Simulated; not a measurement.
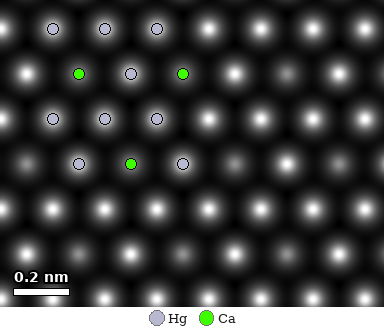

Projected-potential map of CaHg3 (Pm-3m, No. 221) along [111]. Computed as the sum of neutral-atom potentials (tabulated electron scattering factors, B = 0.5 Å²) projected along the beam and smoothed by 0.25 Å; brighter is more positive. The display is stretched by a gamma of 0.6; percentages refer to the linear signal. Model: the geometry relaxed with the program, DFT, PAW plane waves, r2scan; the starting structure was generated, so it need not be a known form of this composition.

Coloured dots in one corner mark the columns of the model.

> Describe what the image shows.

The columns repeat on a hexagonal net with a repeat of 3.80 Å (plane group p6mm). The brightest columns hold 1 Hg per repeat; in falling brightness follow 1 Ca (about 40 %). Brightness is counted from the darkest point of the image. The shortest distance between visible columns is 1.90 Å in projection. Along the beam the structure repeats every 8.05 Å (by the cell; the image doesn't show it).

```json
{"column": "Hg", "atoms along the beam per repeat": "1 Hg", "peak brightness": "100 %"}
{"column": "Ca", "atoms along the beam per repeat": "1 Ca", "peak brightness": "40 %"}
```

> What mean inner potential do neutral atoms give for this crystal?

About 20 V (the sum of the forward scattering factors over the cell volume; bonding usually lowers the true value).

Timing: the run behind this (4 atoms in its input) took 21 s (wall time) on 2 threads of AMD EPYC 7R43 (Zen 3), with a peak memory of 0.68 GiB. Launch command: `dft run input.yaml --threads 2 --pin off --max-ram 2560MiB --backend cpu --events-out ev --progress --plain --runs-dir out`. The host was shared, so the time is rough. The program was a development build.
